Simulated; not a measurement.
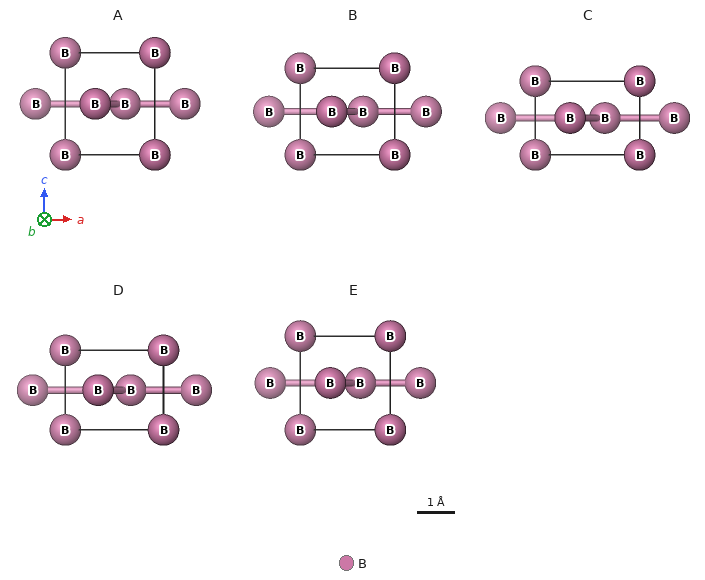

5 geometries from one relaxation of a crystal of B (a generated structure, set up in P6/mmm), in shuffled order. A ball-and-stick model of the cell of the calculation, seen along the b axis.

Phase: omega (AlB2-type).

Computed with DFT, PBE, plane waves (420 eV) with PAW, scalar-relativistic. (plane-wave cutoff 420 eV; k-point mesh 11 × 11 × 15; occupations fermi dirac; smearing width 0.1 eV; no spin polarisation; cell and atoms relaxed; force threshold 0.01 eV/Å; at most 60 steps)

### Put them in the order of the run, from the start to the converged end.

C, D, B, E, A. They are steps 0, 5, 7, 9, 19, at +1.817 eV per cell of the calculation, +1.615 eV per cell of the calculation, +1.157 eV per cell of the calculation, +0.355 eV per cell of the calculation relative to the last. Over 16 accepted moves (19 points after the start) the energy falls by 1.817 eV per cell of the calculation. All forces vanish by symmetry, so only the cell relaxes. The pressure goes from −12.90 to 0.00 GPa. The SCF was repeated 3 times at an unchanged geometry on a basis and grid sized afresh for the cell, which shifted the energy by 95.0 meV per cell of the calculation at most. The atoms keep their places relative to the cell (all moves are under 0.005 Å). The drawn cell changes as follows: a = b 3.333 → 2.863 Å (−14.1 %), c 2.043 → 2.826 Å (+38.3 %); the volume changes by +2.0 %. Some distances before and after: B–B 2.043 → 2.826 Å, B–B 1.925 → 1.653 Å. The space group stays P6/mmm (No. 191).

Timing: the PBE relaxation behind this (3 atoms in its input) took 58 s of wall time on one thread of Intel Xeon Platinum 8259CL (Skylake/Cascade Lake). Command: `dft run input.yaml --threads 1 --pin off --max-ram 3584MiB --backend cpu --events-out ev --progress --plain --runs-dir out`. The host was shared, so the time is rough. The program was a development build.
